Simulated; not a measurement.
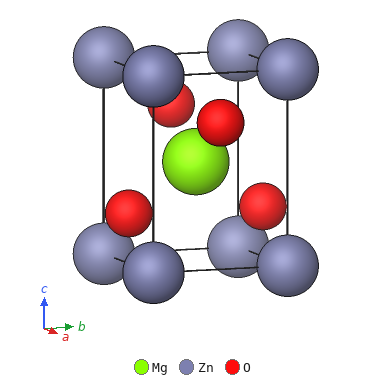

This spheres-only model is shown slightly off an axis. One simulation cell is framed, with atoms on its boundary repeated.

```
CELL_PARAMETERS angstrom
3.28115 0.00000 0.00000
0.00000 3.28115 0.00000
0.00000 0.00000 4.54964
ATOMIC_POSITIONS crystal
Mg 0.50000 0.50000 0.50000
Zn 0.00000 0.00000 0.00000
O 0.50000 0.00000 0.25395
O 0.00000 0.50000 0.74605
```

The calculation used an electronic-structure code, DFT LDA, scalar-relativistic, plane waves, PAW, with a basis cut at 420 eV, an 8×8×6 mesh of k-points, Gaussian smearing of 0.02 eV, no spin polarisation.

Q: List the Bader charges.

A: Mg +1.68 e; Zn +1.13 e; O -1.41 e.

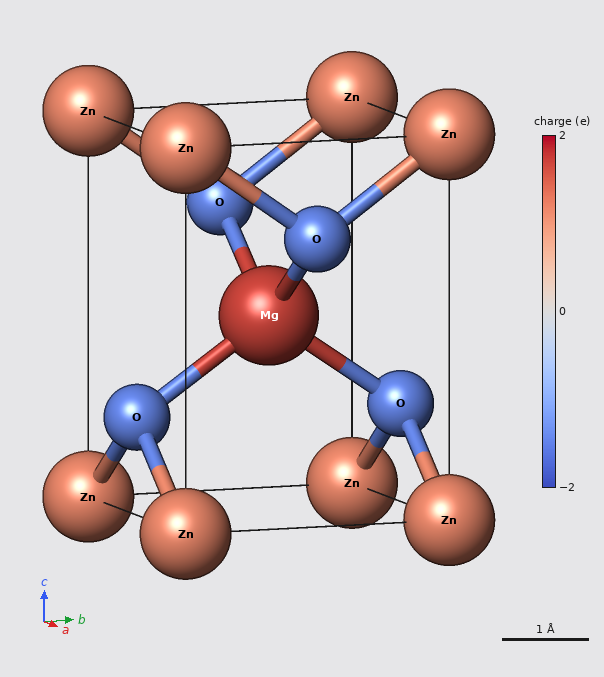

The atoms coloured by those charges.

The model was built from a structure type filled with these elements by a generator (whether the compound takes this form wasn't checked). Earlier steps of the study may have refined or changed the cell and positions. It was run through an electronic-structure code as a DFT input.

At this level of theory the cell isn't at rest (stretched, at -9 GPa), so its distances can differ from those at equilibrium, the more so the softer the solid.

The LDA single point behind this (4 atoms in its input) needed 83 s (wall time) on one thread of Intel Xeon at 2.7 GHz, with a peak memory of 0.4 GiB. The command was `dft run input.yaml --threads 1 --pin off --max-ram 2560MiB --backend cpu --events-out ev --progress --plain --runs-dir out`. The host was shared, and the program was a development build.
